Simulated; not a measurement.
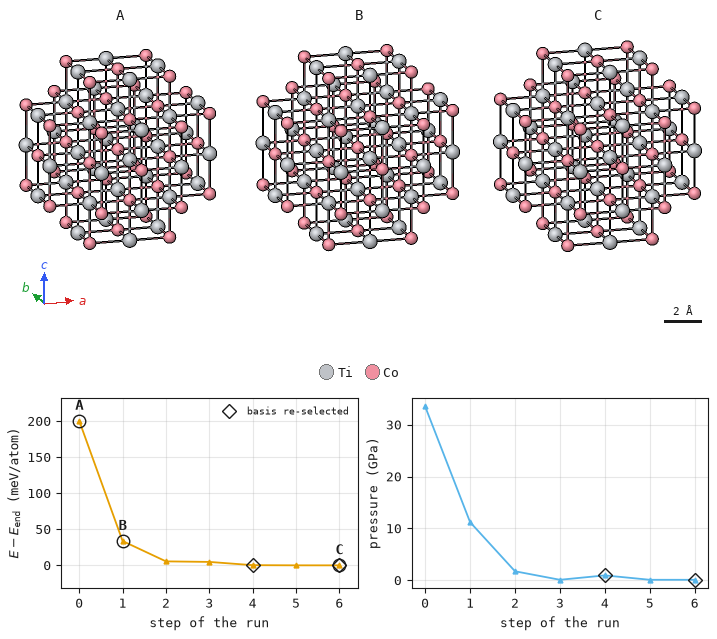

Frames of a relaxation of a crystal of TiCo (a generated structure, set up in Fm-3m) (coarse preliminary run), marked on the history of the run. A ball-and-stick model of the conventional cell (4 times the calculation's cell), seen slightly off an axis. Lengths and directions refer to the drawn axes.

Level of theory: DFT PBE, scalar-relativistic, plane waves, PAW. Set-up: plane-wave cutoff 420 eV; k-point mesh 6 × 6 × 6; occupations gaussian; smearing width 0.1 eV; collinear spin; cell and atoms relaxed; force threshold 0.04 eV/Å; at most 70 steps.

Question: What happens along the run?

Answer: Over 4 accepted moves (6 points after the start) the energy falls by 200 meV per atom. All forces vanish by symmetry, so only the cell relaxes. Pressure: 33.53 GPa at the start and 0.10 GPa at the end. At 2 points the geometry stayed and the basis and grid were re-selected for the new cell (energy shift of 4.5 meV per atom at most each time). No atom moves by more than 0.005 Å relative to the cell. The drawn cell changes as follows: a = b = c 4.590 → 4.852 Å (+5.7 %); the volume changes by +18.1 %. Near-neighbour distances that change, for instance: Co–Ti 2.295 → 2.426 Å. The space group stays Fm-3m (No. 225). The program noted that the starting moments weren't kept. The run took 20 s on 1 thread of Intel(R) Xeon(R) Processor @ 2.70GHz, with other jobs on the host, peak memory 0.34 GiB. Energy changes below include the shifts from bases selected anew. From step 0 to 1: volume +10.3 %, energy −167 meV per atom. From step 1 to 6: volume +7.1 %, energy −33.7 meV per atom.
